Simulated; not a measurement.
# Run report: PtSe, single-point calculation (part 3 of 3)

PtSe (F-43m, 2 atoms in the cell); DFT PBE+U+J, scalar-relativistic, plane waves, PAW, U = 7 eV, J = 0.9 eV on Pt atom 1 d, spin-polarised; cutoff 420 eV, 5×5×5 k-mesh, Gaussian smearing of 0.05 eV, collinear spins. The structure was built on a prototype by a generator; it need not be a known phase. It belongs to a series of runs on one base structure; here: natural orbitals of the symmetric run, filled by rank.

Geometry of the input (Å; fractional positions):
```
0.0000  3.0374  3.0374
3.0374  0.0000  3.0374
3.0374  3.0374  0.0000
Pt 0.0000  0.0000  0.0000
Se 0.2500  0.2500  0.2500
```

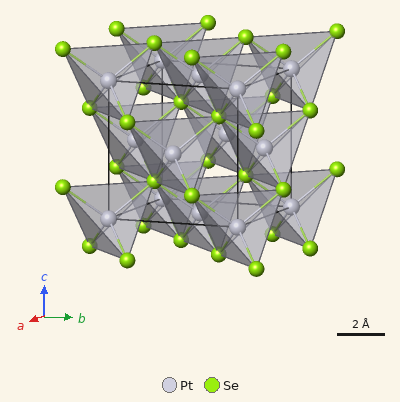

Figure 1. The input geometry (polyhedral view of the cell 4 times as large as that of the calculation, set on its symmetry axes, seen slightly off an axis; polyhedra are completed across the faces of the cell). An atom can appear more than once, as a periodic image.

Output, continued
```
  greatest PAW one-centre occupation: 1.000 electrons in one spin orbital (limit 2), on the Pt atom at site 0 (counted from 0), in its partial waves of l = 0
SCF converged after 53 iterations
Magnetization: 0.1773 μB (17.0886 up, 16.9114 down)
Absolute magnetization: 0.1774 μB (∫|ρ↑−ρ↓|, with the PAW one-centre terms)
Spin contamination: 0.0003 ħ² per cell (⟨S²⟩ above its minimum at these occupations)
Per-site moments (μB) at R_I (Å): [(0.0869141465840437, 1.0850839163318036), (0.045372748208536255, 1.0850839163318036)]
Free energy (F): -17989.108525 eV
Harris-Foulkes:  -17989.108525 eV  (|F-HF|=7.28e-12)
Internal energy: -17989.104379 eV  (E = F + TS)
E sigma→0 (E₀):  -17989.106452 eV
Entropy (-TS):   -0.004146 eV (-2.073 meV/atom)
Fermi energy:    7.588996 eV
--- Per-component energies (eV) ---
  E_band       = -787.828248
  E_kinetic    = 753.244934
  E_local      = -5192.759222  (includes V_loc(G=0)·N_el)
  E_nonlocal   = -390.119511
  E_hartree    = 2268.282730
  E_xc         = -361.855469
  E_vxc        = -395.374573  (∫ρ·V_xc dr)
  E_hubbard    = 2.112308  (on-site DFT+U / exact-exchange correction)
  E_vhub       = -23.925700  (the Hubbard potential's part of the band-sum identity)
  E_paw        = -11368.913473  (= ΣΔE_a)
  E_vpaw       = -75.459187  (= ΣTr[D̂ρ^β])
  E_aug_tail   = -0.000377  (compensation charges beyond the density's cutoff)
  E_ewald      = -3699.096300
  E_smearing   = -0.004146  (= −TS)
  E_closure    = -0.000000  (closes the sum)
  Σ components = -17989.108525   (vs F -17989.108525, Δ=0.00e0)
--- DFT+U+J on-site energies (Liechtenstein; fll double counting; per corrected site; eV) ---
  site 0 (l=d): U=7.0000  J=0.9000  Tr N=9.2296  E_int=252.943832  E_dc=250.831524  E_U=2.112308
--- Specified on-site occupations, and those of the state reported ---
  electrons in the specified blocks: 7.8000 specified, 9.2296 found
  site 0 (l=d) ↓: largest change of an orbital's occupation 0.8568; electrons 2.9500 specified, 4.5747 found; spectral distance 1.2153
  site 0 (l=d) ↑: largest change of an orbital's occupation 0.0693; electrons 4.8500 specified, 4.6550 found; spectral distance 0.1203
--- Forces (eV/Å), atoms counted from 1 ---
  atom   1  Pt    -0.00000000     0.00000000     0.00000000
  atom   2  Se    -0.00000000     0.00000000     0.00000000
  max |Σ_I F_I| component: 5.90e-17 eV/Å
--- Stress (GPa, compression-positive) ---
      -10.187002      -0.000000       0.000000
       -0.000000     -10.187002      -0.000000
        0.000000      -0.000000     -10.186999
  P = ⅓ Tr σ = -10.1870 GPa (-101.870 kbar)
--- Band table (eV; the first three rows and the last of 36) ---
  k-point 0 ↑: bands = ["-88.2055", "-42.5266", "-42.5266", "-42.5266", "-40.7222", "-40.7222", "-40.7220", "-40.7220", "-40.7220", "-5.6401", "2.7232", "2.7232", "2.7232", "4.0420", "4.0420", "8.7188", "9.2565", "9.2565", "9.2565", "14.9562", "14.9562", "14.9562"]
  k-point 1 ↑: bands = ["-88.2055", "-42.5267", "-42.5266", "-42.5266", "-40.7227", "-40.7224", "-40.7224", "-40.7219", "-40.7219", "-5.5401", "2.7412", "2.8289", "2.8289", "4.0465", "4.0465", "7.3239", "8.8696", "8.8696", "10.1981", "14.3073", "15.4065", "15.4065"]
  k-point 2 ↑: bands = ["-88.2056", "-42.5269", "-42.5266", "-42.5266", "-40.7237", "-40.7226", "-40.7226", "-40.7219", "-40.7219", "-5.3791", "2.9323", "2.9323", "3.1637", "4.2061", "4.2061", "5.3365", "8.1904", "8.1904", "10.7514", "15.2852", "15.8228", "15.8228"]
  k-point 17 ↓: bands = ["-88.1593", "-42.4705", "-42.4701", "-42.4700", "-40.7149", "-40.7140", "-40.7138", "-40.7127", "-40.7126", "-5.1896", "2.5891", "3.6552", "3.8714", "4.3635", "4.5812", "5.2493", "6.4155", "7.0312", "12.8062", "13.5527", "16.8780", "17.7332"]
Occupation matrices written to [file]
--- Löwdin populations: 2 sites ---
  site symbol       q [e]    m [muB]
     0     Pt     17.8863     0.0921
     1     Se     15.9717     0.0822
  spilling = 0.004176 (of n_electrons = 34.000000)
--- Occupation matrices: 1 shell (run DFT+U table (all-electron-ortho-atomic); ε = 1.68e-4) ---
  Pt0 d_5D: site group Td (-43m)
  Pt0 d_5D up     Tr n = 4.6550  λ = 0.901 0.901 0.901 0.976 0.976  [3× xz 0.33 (T2 1.00) T2(1.00) | 2× z2 0.50 (E 1.00) E(1.00)]
  Pt0 d_5D dn     Tr n = 4.5747  λ = 0.877 0.877 0.877 0.972 0.972  [3× xz 0.33 (T2 1.00) T2(1.00) | 2× z2 0.50 (E 1.00) E(1.00)]
  specified occupation → Pt0 d_5D up: matrix, ‖Δ‖_F = 0.1203, Tr Δ = +0.1950, displaced = 0.1103, d_λ = 0.1203; orbital distance = 0.0000
  specified occupation → Pt0 d_5D dn: matrix, ‖Δ‖_F = 1.2153, Tr Δ = -1.6247, displaced = 0.9055, d_λ = 1.2153; orbital distance = 0.8165
  Tr n, λ and their labels are of the run-group-symmetrised matrices; stabiliser: 24 of 48 elements of G0×{1,Θ} (closed), max defect 6.9e-7 at τ = 3.6e-5
```

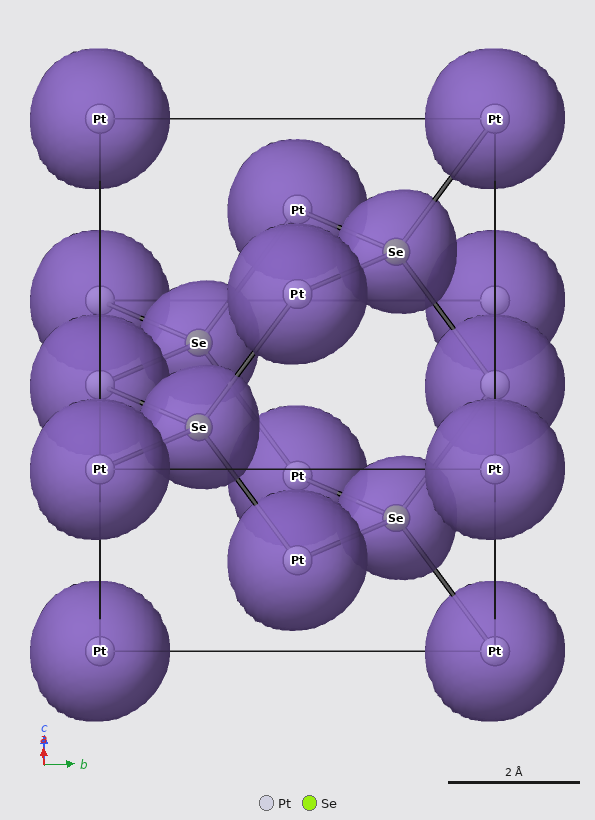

Figure 2. Isosurface of the valence electron density at 0.6 e/Å³ (purple), seen at an oblique angle. Sticks mark near contacts. The outline is the cell set on symmetry axes. At this value the density breaks into separate islands; it holds about 80 % of the electrons treated as valence (semicore included). It is pinched off along the Pt–Se (2.63 Å) contacts. On the grid the lowest density along these lines, outside the cores, is 0.44 e/Å³ (Pt–Se, 2.63 Å). The plotted fields are those of the smooth pseudo-waves, so they aren't physical inside the PAW spheres.

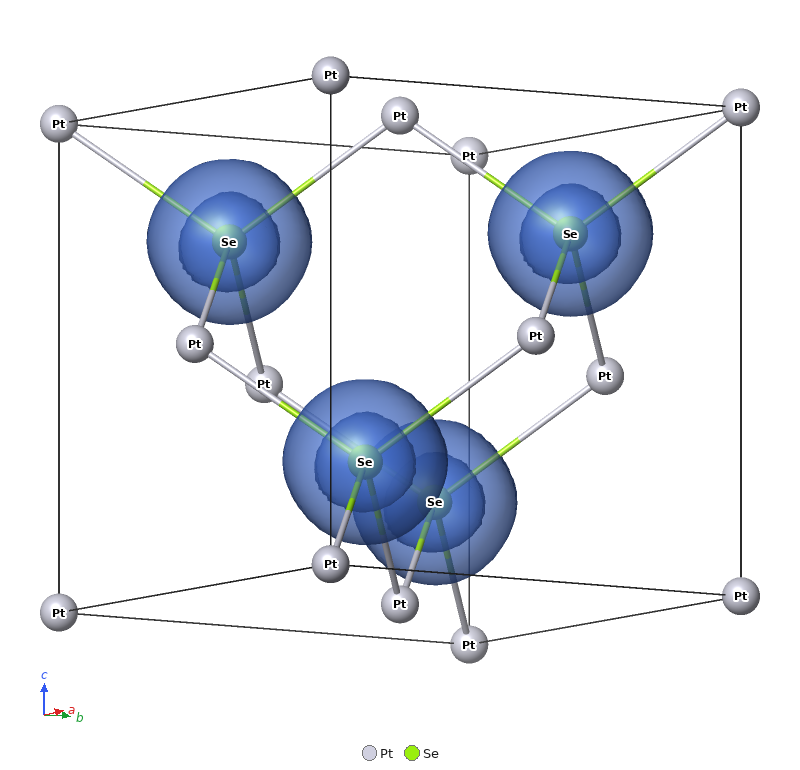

Figure 3. Isosurface of the electron localisation function at 0.7 (blue), seen at an oblique angle. Core shells and regions of very low density are left out. Sticks mark near contacts. The outline is the cell set on symmetry axes. Values along some short contacts: Pt–Se (2.63 Å): the ELF peaks at about 0.80 in the valence shell of Se, 0.8 Å from its nucleus, and drops to about 0.25 between the two atoms.

Results in brief

```json
{"quantity": "outcome", "value": "converged"}
{"quantity": "space group (tolerance 0.01 Å)", "value": "F-43m (216)"}
{"quantity": "electrons treated", "value": "34"}
{"quantity": "free energy", "value": "−17989.1085 eV"}
{"quantity": "Fermi energy", "value": "7.589 eV"}
{"quantity": "gap on the k-point mesh", "value": "none (metallic)"}
{"quantity": "net moment of the cell", "value": "0.18 μB"}
{"quantity": "integrated absolute moment", "value": "0.18 μB"}
{"quantity": "pressure", "value": "−10.19 GPa"}
{"quantity": "largest force (length of the vector)", "value": "under 0.001 eV/Å"}
{"quantity": "wall time", "value": "13 s (CPU time 26 s)"}
{"quantity": "peak memory", "value": "0.45 GiB"}
```

The program warns: the typed occupations were not kept; the occupation matrices lower the symmetry. Spin–orbit coupling is left out, which matters for Pt. The cell is under a tension of 10.2 GPa at this level, so it is not at its volume of zero pressure.

Hardware: 2 threads of Intel Xeon Platinum 8488C (Sapphire Rapids). The host was shared with other jobs. The program was a development build.
